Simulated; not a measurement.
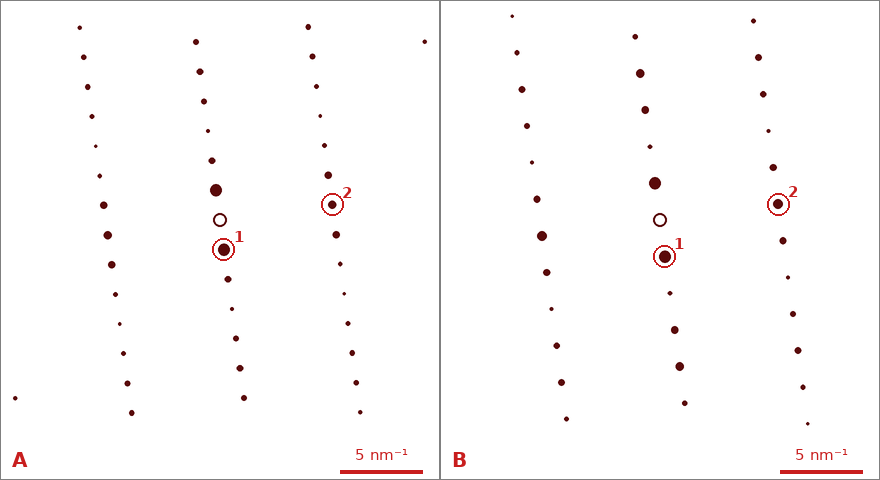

Kinematic electron diffraction patterns (300 kV, B = 0.5 Å², same scale) along [1-10] of the run's own cell, for the start and the end of one relaxation of MnO2 with DFT PBE, scalar-relativistic, plane waves, PAW. k mesh 14×14×8. The start is a generated model structure, and the relaxation ends in the nearest stationary point of its symmetry, not necessarily the ground state. Spot 1 is 0 0 -1 and spot 2 is 1 1 0 in both.

Start structure:

```
Mn O
1.0
     2.73327    0.00000    0.00000
    -1.36663    2.36708    0.00000
     0.00000    0.00000    4.40932
Mn O
1 2
Cartesian
  0.0000 0.0000 0.0000
  0.0000 1.5781 1.1111
  1.3666 0.7890 3.2982
```

Q: Which pattern belongs to the start structure, and which to the relaxed one?

A: B is the start: its cell gives d(1) = 4.409 Å, d(2) = 1.367 Å and an angle of 90.0°. A is the relaxed structure, with d(1) = 5.446 Å (+23.5 %), d(2) = 1.438 Å (+5.3 %) and 90.0°.

Q: Name reflections whose intensity changes strongly on relaxation.

A: 0 0 3 goes from 16 to 0.31 % of the strongest spot; 0 0 4 goes from 23 to 3.3 % of the strongest spot; 1 1 4 goes from 9.4 to 1.4 % of the strongest spot.

Q: Summarise the relaxation behind the change.

A: The volume changed by +36.8 % to 13.01 Å³ an atom; with the mean shift removed, the atoms moved by up to 0.42 Å relative to the cell; the space group stayed P-3m1 (No. 164); the free energy fell by 180 meV an atom. Relaxed cell: a = 2.877 Å, b = 2.877 Å, c = 5.446 Å, α = 90.00°, β = 90.00°, γ = 120.00°.

The PBE cell relaxation behind this (3 atoms in its input) took 4.4 min on 2 threads of Arm Neoverse V2, with a peak memory of 0.47 GiB. The command was `dft run input.yaml --threads 2 --pin off --max-ram 2662MiB --backend cpu --events-out ev --progress --plain --runs-dir out`. The host was shared, and the program was a development build.
